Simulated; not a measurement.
# Al₃Cu: what the fields show

Input file:

```
crystal:
  lattice:
    - [-1.6935765584, 1.6935765584, 6.2504232802]
    - [1.6935765584, -1.6935765584, 6.2504232802]
    - [1.6935765584, 1.6935765584, -6.2504232802]
  atoms:
    - { symbol: Al, position: [0.1920964701, 0.1920964701, 0.0] }
    - { symbol: Al, position: [0.8079035299, 0.8079035299, 0.0] }
    - { symbol: Al, position: [0.5, 0.5, 0.0] }
    - { symbol: Cu, position: [0.0, 0.0, 0.0] }
basis:
  ecutwfc: 420
kpoints:
  mp_grid: { grid: [20, 20, 20] }
hamiltonian:
  xc: pbe
scf:
  occupations: { method: gaussian, width: 0.1 }
output:
  forces: true
  stress: true
  eigenvalues: true
  write_density: true
  write_potential: true
  elf: true
  volumetric_format: npy
relax:
  adjacent_minimum: "off"
  f_tol: 0.01
  max_steps: 80
  cell: { stress_tol: 0.05 }
```

Command:

```sh
dft run input.yaml --threads 1 --pin off --max-ram 2560MiB --backend cpu --events-out ev --progress --plain --runs-dir out
```

Below, planes, directions and counts refer to the conventional cell (a = 3.39 Å, b = 3.39 Å, c = 12.47 Å, α = 90.00°, β = 90.00°, γ = 90.00°).

The fields are those of the run's last geometry, not of the input's.

Space group I4/mmm; a structure generated by program, which may or may not match a known phase; computed without spin polarisation.

Theory: DFT PBE, scalar-relativistic, plane waves, PAW.

Core electrons are frozen (PAW), and the valence fields are smoothed inside the atomic spheres.

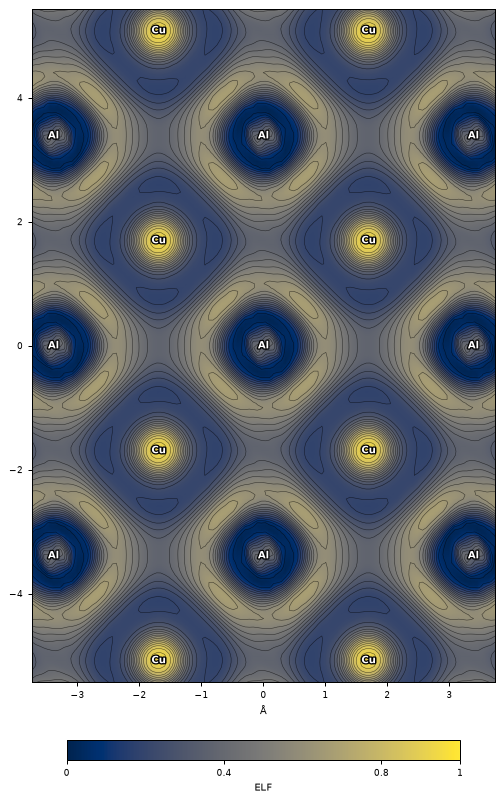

Figure 1. ELF on the (001) plane of the conventional cell.

**What do the fields say about this system?**

- The plane passes through Al and Cu nuclei.
- Al–Cu (2.40 Å): the ELF peaks at about 0.70 between the atoms.
- The features right at Cu lie inside the PAW spheres, where the map follows smoothed inner orbitals and isn't to be read closely.

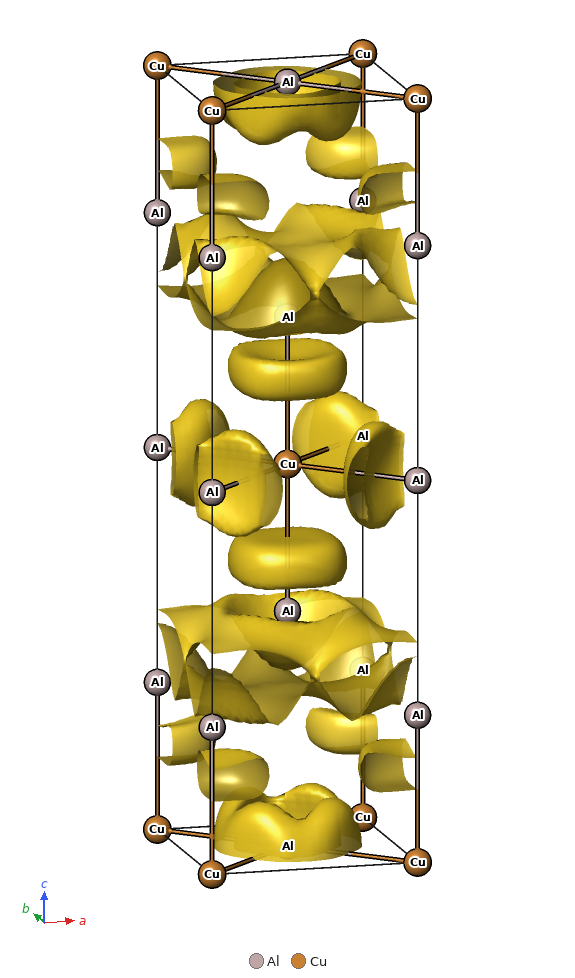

Figure 2. Isosurface of the ELF at 0.55 (yellow), seen slightly off an axis. Core shells and regions of very low density are left out. Sticks mark near contacts.

**Identify the bonds, lone pairs and shells in this picture.**

The surface consists of four lobes of the valence shell of Al pointing towards Cu (polar bonds), two regions wrapped around Al (the valence shell of each) and sheets that run through the cell in two directions, counted in one cell of 8 atoms. Regions shared between cells count once.

**Does the calculation make it a metal, or give it a gap?**

It has no gap at the Fermi level in this calculation.

Cost: the PBE cell relaxation behind this (4 atoms in its input) took 3.9 min of wall time on one thread of Arm Neoverse V2, with a peak memory of 0.94 GiB. The host was shared, so the time is rough. The program was a development build.
